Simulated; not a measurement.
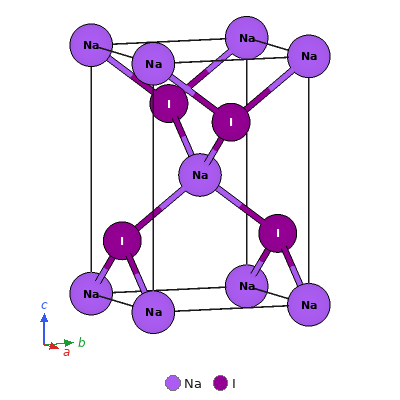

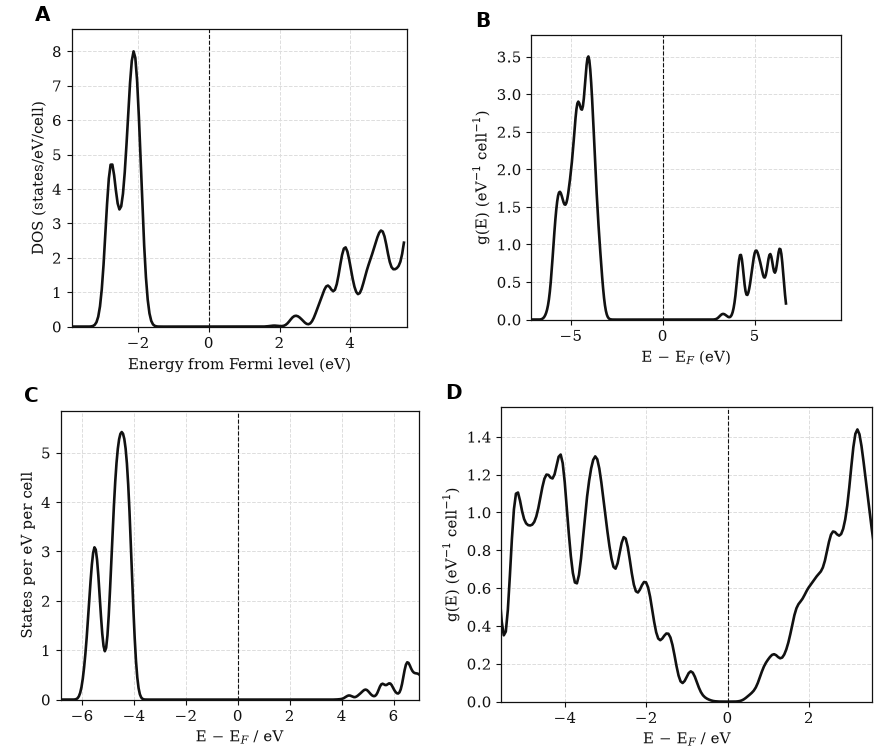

The first picture shows a structure, the second four computed total densities of states of different materials (energies from the Fermi level, put mid-gap where there is a gap; curves built from the levels of the k mesh are broadened by Gaussians of 0.3 to 0.4 eV). The structure was calculated with DFT, PBE, plane waves, PAW, no spin polarisation.

Which plot belongs to the structure shown?

Answer. A. The structure is NaI, space group I-4m2 (No. 119), 2 atoms in the cell, zincblende type, uniaxial (z) strain +5.7%, and the calculation gives a gap of 3.7 eV. The others: B is Li₂O, space group R-3m (No. 166), 3 atoms in the cell, antifluorite type, epitaxial (111) strain +3.0% (HSE06, gap 6.5 eV); C is LiF, space group F-43m (No. 216), 2 atoms in the cell, zincblende type (PBE, gap 7.9 eV); D is BP, space group I-4m2, 2 atoms in the cell, zincblende type, uniaxial (x) strain +1.9% (PBE, gap 1.1 eV).

Cost: 4 timed runs behind this (inputs of 2 to 3 atoms) needed 0.65 to 22 s of wall time each, on 2 to 4 threads of Intel Xeon 6975P-C (Granite Rapids), where recorded. Some hosts were shared with other jobs. The program was a development build.
